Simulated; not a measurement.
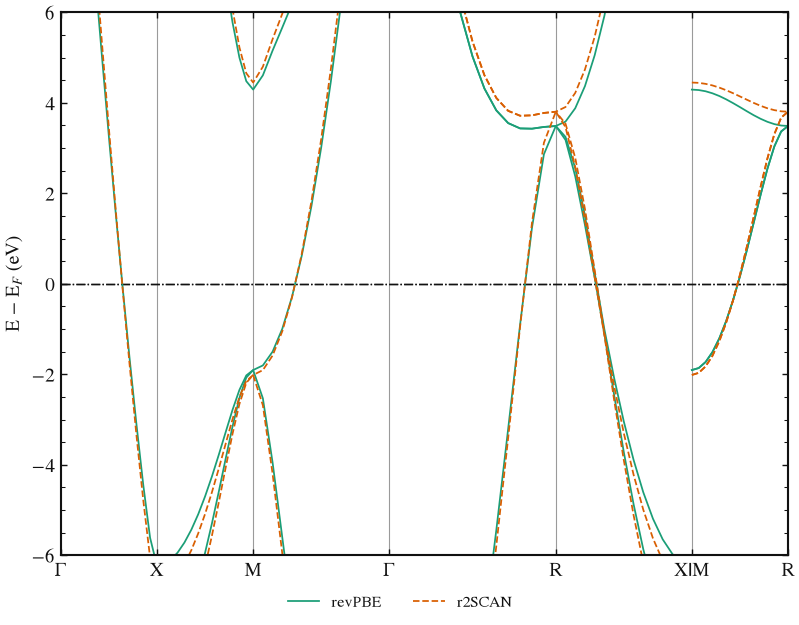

Band structures of simple cubic B, space group Pm-3m (No. 221), 1 atom in the cell (cubic a = 1.885 Å), by two methods on the same cell. Each is counted from its own Fermi level.

What changes from one method to the other?

Both give a metal. Levels within 1 eV of the Fermi level in either run differ by 0.04 eV on average and by 0.08 eV at most (between M and R). Filled levels 1 to 5 eV under it lie 0.17 eV deeper on average in r2SCAN than in revPBE.

Settings. revPBE: built-in PAW, no spin polarisation, no spin-orbit coupling, 14×14×14 k mesh, 420 eV cutoff, Fermi-Dirac smearing of 0.05 eV. r2SCAN: built-in PAW, no spin polarisation, no spin-orbit coupling, 14×14×14 k mesh, 500 eV cutoff, Fermi-Dirac smearing of 0.05 eV.

Bands are joined in order of energy. The PAW data sets were made with another functional. The cell was built by a generator and needn't be a form met in nature.

Wall time of the runs: revPBE band structure, 0.59 s; r2SCAN band structure, 0.98 s. They ran on 2 threads of Arm Neoverse V2. Each time covers all that its run computed. The hosts were shared with other jobs. The program was a development build.
